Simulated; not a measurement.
**Run report: N, field-gradient calculation**

System: N (2 atoms in the cell).
Method: DFT, PBE, PAW with the program's default frozen-core files, scalar-relativistic, no spin polarisation.

It belongs to a series of runs on one base structure; here: x and y stretched by -4 %, z held, PAW files. Figures and captions count atoms from 1; the log counts them from 0 in places.

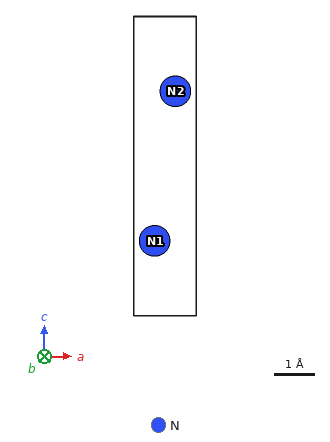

*The structure as given in the input (ball-and-stick view of the cell of the calculation, along the b axis; atoms are numbered from 1 in the order of the input).*

## Results in brief

| quantity | value |
| --- | --- |
| outcome | converged |
| space group (tolerance 0.01 Å) | P6₃/mmc (194) |
| electrons treated | 10 |
| free energy | −759.5324 eV |
| Fermi energy | 3.461 eV |
| pressure | 15.34 GPa |
| field gradient V_zz (10²¹ V/m²) | N −9.03, N −9.03 |
| largest force (length of the vector) | under 0.001 eV/Å |
| hardware | 1 thread of an x86-64 CPU, shared host |
| wall time | 3.3 s |
| peak memory | 0.37 GiB |

## The input
```yaml
crystal:
  lattice:
    - [1.8392594011, 0.0, 0.0]
    - [-0.9196297006, 1.5928453655, 0.0]
    - [0.0, 0.0, 7.6475803133]
  atoms:
    - { symbol: "N", position: [0.3333333333, 0.6666666667, 0.25] }
    - { symbol: "N", position: [0.6666666667, 0.3333333333, 0.75] }
kpoints:
  mp_grid: { grid: [19, 19, 10] }
scf:
  occupations: { method: fermi_dirac, width: 0.05 }
hamiltonian:
  xc: pbe
  pseudopotentials: { kind: paw }
output:
  forces: true
  stress: true
  eigenvalues: true
  efg: { contact_densities: true }
  write_density: true
  write_potential: true
  elf: true
  volumetric_format: npy
```

Command:
```bash
dft run input.yaml --threads 1 --pin off --max-ram 2048MiB --backend cpu --events-out ev --progress --plain --runs-dir out
```

## Log
```
Engine: dft, x86_64-unknown-linux-gnu
Pseudopotentials: kind: paw
Pseudopotential: N, paw, valence charge 5, recommended cutoff 420 eV (normal), N.paw
Functional definition: PBE
  parameter kappa = 0.804
  parameter beta = 0.06672455060314922
  exchange = pbe_x(kappa = kappa, mu = beta*pi^2/3)
  correlation = pbe_c(beta = beta)
Crystal: 2 atoms, lattice volume = 22.405 Å³
Basis set: ecut = 420 eV, 415 PW (Γ), exchange–correlation on 30×30×108 points (8 copies of the dense FFT grid, shifted against one another)
Bands: 9, of which v1, the nominal top of the filled ones, is band 5 counted from 1 (4 counted from 0)
Symmetry: 24 space group operations
Space group: P63/mmc (ITA 194), of the structure as read, at distance tolerance 2.8e-5 Å
k-points: 240 of 3610
Non-local potential: N, projectors of the file, l = 0: 2, l = 1: 2, l = 2: 1
PAW form: soft (Blöchl's): semilocal exchange-correlation on the pseudo side does not see the compensation charge
PAW one-centre angular grid: N, 110 points (default); XC on 64 Gauss nodes
Initial density: superposition of atomic densities (neutral atoms: chi_scale 0, normalization atom), corrected by the library's trained network
Initial wavefunctions: pseudopotential atomic-orbital guess
Functional: x = pbe(κ = 0.804, μ = 0.2195149727645171), c = pbe(β = 0.06672455060314922)
SCF iter   1: F=—  HF=-759.530797 eV  |F-HF|=—  |Δ(HF+E_count)|=         —  Δρ=3.96e-3  dr2=1.84e-3  ethr=1.77e-3  ⟨swp⟩=4.9  Hψ=13671  notcnv=0
preconditioner: auto → LDOS  [metal: Δε(μ)=0.010 eV  Ē_g=13.892 eV  σ=0.050 eV  W_gap=0.05  n_scr=4 (ndim 8)  ℏωp=24.8 eV  f_vac=0.217  D(μ)=2.34/eV (n_scr^D=40)  β→1.0]
SCF iter   2: F=—  HF=-759.532397 eV  |F-HF|=—  |Δ(HF+E_count)|=   1.60e-3  Δρ=1.33e-3  dr2=1.16e-4  ethr=1.84e-5  ⟨swp⟩=2.2  Hψ=5669  notcnv=0  defer=41
SCF iter   3: F=—  HF=-759.532422 eV  |F-HF|=—  |Δ(HF+E_count)|=   2.57e-5  Δρ=4.70e-4  dr2=2.52e-5  ethr=1.16e-6  ⟨swp⟩=2.0  Hψ=3198  notcnv=0  defer=42
SCF iter   4: F=—  HF=-759.532380 eV  |F-HF|=—  |Δ(HF+E_count)|=   4.24e-5  Δρ=5.47e-5  dr2=8.06e-7  ethr=2.52e-7  ⟨swp⟩=2.3  Hψ=3120  notcnv=0  defer=41
iter 5 did not close the SCF: its close was put off for the readings that it lacked (scf_convergence_deferred on its scf_iter line)
SCF iter   5: F=-759.532380 eV  HF=-759.532380 eV  |F-HF|=8.35e-9  |Δ(HF+E_count)|=   1.71e-7  Δρ=4.77e-6  dr2=1.95e-9  ethr=8.06e-9  ⟨swp⟩=2.6  Hψ=3326  notcnv=0  defer=41
SCF iter   6: F=-759.532380 eV  HF=-759.532380 eV  |F-HF|=2.07e-10  |Δ(HF+E_count)|=   8.91e-9  Δρ=7.78e-7  dr2=6.31e-11  ethr=1.95e-11  ⟨swp⟩=5.0  Hψ=10923  notcnv=0
SCF 1 converged in 6 iterations: F = -759.532380 eV  dr2 = 6.31e-11
  greatest PAW one-centre occupation: 0.871 electrons in one spin orbital (limit 2), on the N atom at site 1 (counted from 0), in its partial waves of l = 0
```

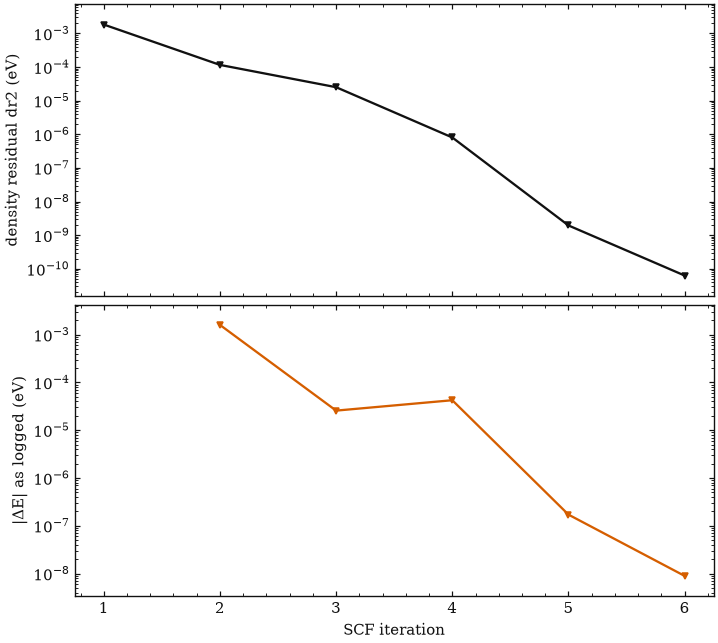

*Convergence of the self-consistent field: density residual dr2 and size of the energy change against the SCF iteration.*

The residual falls at every step.

```
SCF converged after 6 iterations
Free energy (F): -759.532380 eV
Harris-Foulkes:  -759.532380 eV  (|F-HF|=2.07e-10)
Internal energy: -759.514135 eV  (E = F + TS)
E sigma→0 (E₀):  -759.523257 eV
Entropy (-TS):   -0.018246 eV (-9.123 meV/atom)
Fermi energy:    3.461311 eV
--- Per-component energies (eV) ---
  E_band       = -46.637232
  E_kinetic    = 244.346634
  E_local      = -594.636294  (includes V_loc(G=0)·N_el)
  E_nonlocal   = 95.795299
  E_hartree    = 194.798942
  E_xc         = -116.783866
  E_vxc        = -148.173824  (∫ρ·V_xc dr)
  E_paw        = -250.394849  (= ΣΔE_a)
  E_vpaw       = -33.567058  (= ΣTr[D̂ρ^β])
  E_aug_tail   = 0.000135  (compensation charges beyond the density's cutoff)
  E_ewald      = -332.640135
  E_smearing   = -0.018246  (= −TS)
  E_closure    = -0.000000  (closes the sum)
  Σ components = -759.532380   (vs F -759.532380, Δ=0.00e0)
--- Forces (eV/Å), atoms counted from 1 ---
  atom   1  N     -0.00000000    -0.00000000     0.00000000
  atom   2  N     -0.00000000     0.00000000     0.00000000
  max |Σ_I F_I| component: 1.36e-20 eV/Å
--- Stress (GPa, compression-positive) ---
       22.958973      -0.000000       0.000000
        0.000000      22.958973       0.000000
        0.000000       0.000000       0.099818
  P = ⅓ Tr σ = 15.3393 GPa (153.393 kbar)
--- PAW observables at the nuclei: V_zz in 10²¹ V/m², potentials from the cell's mean, atoms counted from 1 ---
  atom   1  N  V_zz =    -9.030193   η = 0.0000   by run symmetry: allowed
            electrostatic potential = -507.504483 V   contact ρ = 1429.710648 e/Å³
  atom   2  N  V_zz =    -9.030193   η = 0.0000   by run symmetry: allowed
            electrostatic potential = -507.504483 V   contact ρ = 1429.710648 e/Å³
--- Band table (eV; the first three rows and the last of 240) ---
  k-point 0: bands = ["-17.7350", "-17.6827", "-3.3345", "-2.6120", "8.8196", "11.8515", "11.8515", "11.8518", "11.8518"]
  k-point 1: bands = ["-17.7337", "-17.6840", "-3.3185", "-2.6317", "8.8877", "11.8516", "11.8516", "11.8519", "11.8519"]
  k-point 2: bands = ["-17.7300", "-17.6877", "-3.2724", "-2.6885", "9.0884", "11.8516", "11.8516", "11.8518", "11.8518"]
  k-point 239: bands = ["-5.0195", "-5.0195", "-2.3671", "-2.3671", "-1.1692", "-1.1692", "5.0180", "5.0180", "22.7867"]
```

## File rho_z.tsv
```
# z_ang	rho[e/angstrom^3]
# format = dft-planar-average/11
# lattice	1.839259401	0.000000000	0.000000000
# lattice	-0.919629701	1.592845365	0.000000000
# lattice	0.000000000	0.000000000	7.647580313
# sites	2
# site	7	-0.000000000	1.061896910	1.911895078
# site	7	0.919629701	0.530948455	5.735685235
0.000000	9.502892e-3
0.141622	1.088487e-2
0.283244	1.526992e-2
0.424866	2.385919e-2
0.566487	3.908784e-2
0.708109	6.566430e-2
0.849731	1.110235e-1
0.991353	1.871338e-1
1.132975	3.126035e-1
1.274597	5.096750e-1
1.416219	7.912268e-1
1.557840	1.117709e0
1.699462	1.368441e0
1.841084	1.468170e0
1.982706	1.468170e0
2.124328	1.368441e0
2.265950	1.117709e0
2.407572	7.912268e-1
2.549193	5.096750e-1
2.690815	3.126035e-1
2.832437	1.871338e-1
2.974059	1.110235e-1
3.115681	6.566430e-2
3.257303	3.908784e-2
3.398925	2.385919e-2
3.540546	1.526992e-2
3.682168	1.088487e-2
3.823790	9.502892e-3
3.965412	1.088487e-2
4.107034	1.526992e-2
4.248656	2.385919e-2
4.390278	3.908784e-2
4.531899	6.566430e-2
4.673521	1.110235e-1
4.815143	1.871338e-1
4.956765	3.126035e-1
5.098387	5.096750e-1
5.240009	7.912268e-1
5.381631	1.117709e0
5.523252	1.368441e0
5.664874	1.468170e0
5.806496	1.468170e0
5.948118	1.368441e0
6.089740	1.117709e0
6.231362	7.912268e-1
6.372984	5.096750e-1
6.514605	3.126035e-1
6.656227	1.871338e-1
6.797849	1.110235e-1
6.939471	6.566430e-2
7.081093	3.908784e-2
7.222715	2.385919e-2
7.364337	1.526992e-2
7.505958	1.088487e-2
```

## File v_z.tsv
```
# z_ang	v_es[eV]	v_tot[eV]
# format = dft-planar-average/11
# xc	pbe
# density_cutoff_ev	1680
# datasets	N=:simpson_from_first_knot:soft
# lattice	1.839259401	0.000000000	0.000000000
# lattice	-0.919629701	1.592845365	0.000000000
# lattice	0.000000000	0.000000000	7.647580313
# sites	2
# site	7	-0.000000000	1.061896910	1.911895078
# site	7	0.919629701	0.530948455	5.735685235
0.000000	9.347922e0	6.703409e0
0.141622	9.324008e0	6.675378e0
0.283244	9.272349e0	5.441018e0
0.424866	9.150920e0	4.582430e0
0.566487	8.954794e0	3.856537e0
0.708109	8.598470e0	2.376086e0
0.849731	8.013961e0	7.094872e-1
0.991353	7.014742e0	-1.894041e0
1.132975	5.407578e0	-5.054305e0
1.274597	1.922561e0	-1.049967e1
1.416219	-4.017325e0	-1.815249e1
1.557840	-1.105671e1	-2.666770e1
1.699462	-1.731454e1	-3.378279e1
1.841084	-2.097725e1	-3.788630e1
1.982706	-2.097725e1	-3.788630e1
2.124328	-1.731454e1	-3.378279e1
2.265950	-1.105671e1	-2.666770e1
2.407572	-4.017325e0	-1.815249e1
2.549193	1.922561e0	-1.049967e1
2.690815	5.407578e0	-5.054305e0
2.832437	7.014742e0	-1.894041e0
2.974059	8.013961e0	7.094872e-1
3.115681	8.598470e0	2.376086e0
3.257303	8.954794e0	3.856537e0
3.398925	9.150920e0	4.582430e0
3.540546	9.272349e0	5.441018e0
3.682168	9.324008e0	6.675378e0
3.823790	9.347922e0	6.703409e0
3.965412	9.324008e0	6.675378e0
4.107034	9.272349e0	5.441018e0
4.248656	9.150920e0	4.582430e0
4.390278	8.954794e0	3.856537e0
4.531899	8.598470e0	2.376086e0
4.673521	8.013961e0	7.094872e-1
4.815143	7.014742e0	-1.894041e0
4.956765	5.407578e0	-5.054305e0
5.098387	1.922561e0	-1.049967e1
5.240009	-4.017325e0	-1.815249e1
5.381631	-1.105671e1	-2.666770e1
5.523252	-1.731454e1	-3.378279e1
5.664874	-2.097725e1	-3.788630e1
5.806496	-2.097725e1	-3.788630e1
5.948118	-1.731454e1	-3.378279e1
6.089740	-1.105671e1	-2.666770e1
6.231362	-4.017325e0	-1.815249e1
6.372984	1.922561e0	-1.049967e1
6.514605	5.407578e0	-5.054305e0
6.656227	7.014742e0	-1.894041e0
6.797849	8.013961e0	7.094872e-1
6.939471	8.598470e0	2.376086e0
7.081093	8.954794e0	3.856537e0
7.222715	9.150920e0	4.582430e0
7.364337	9.272349e0	5.441018e0
7.505958	9.324008e0	6.675378e0
```

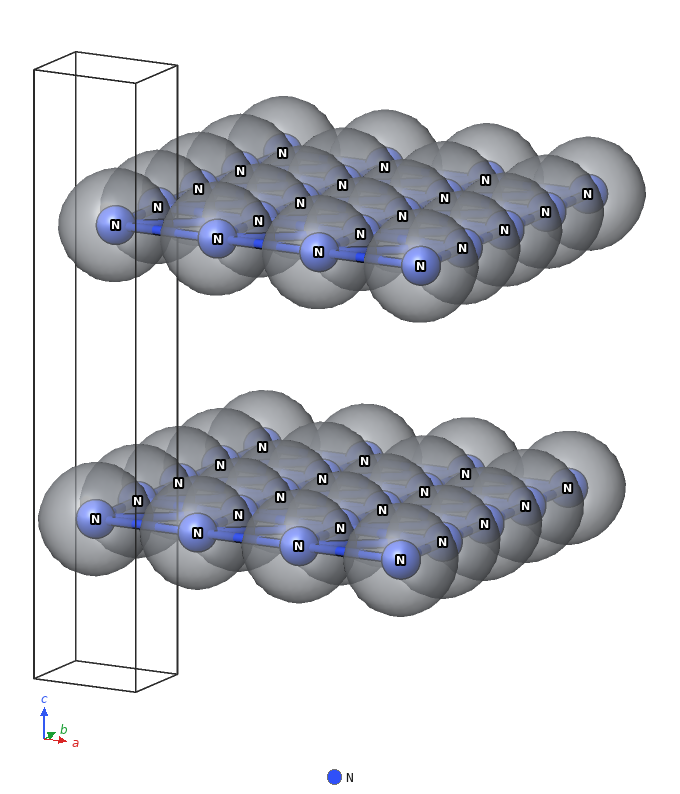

*Isosurface of the valence electron density at 1 e/Å³ (grey), seen slightly off an axis. Sticks mark near contacts. The outline is the cell set on symmetry axes.*

At this value the density breaks into separate islands; it holds about 55 % of the electrons treated as valence. It is pinched off along the N–N (1.84 Å) contacts. On the grid the lowest density along these lines, outside the cores, is 0.72 e/Å³ (N–N, 1.84 Å). In a PAW calculation such maps are meaningful between the atoms, not at the nuclei.

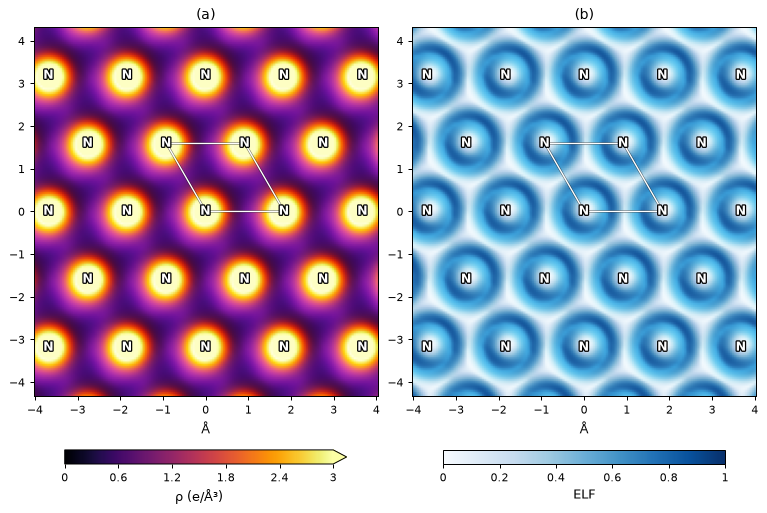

*(a) valence charge density (pseudo); (b) electron localisation function on the (001) plane of the conventional cell.*

Atoms in the plane: N. Away from the nuclei the density in this plane falls to 0.53 e/Å³ at its lowest.

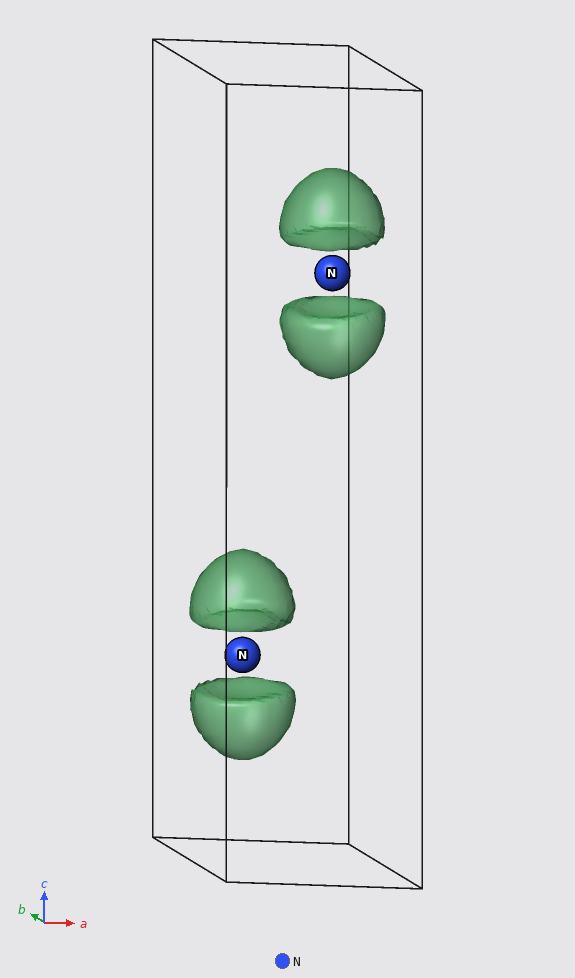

*Isosurface of the electron localisation function at 0.8 (green), seen slightly off an axis. Core shells and regions of very low density are left out. Sticks mark near contacts. The outline is the cell set on symmetry axes.*

Values along some short contacts:
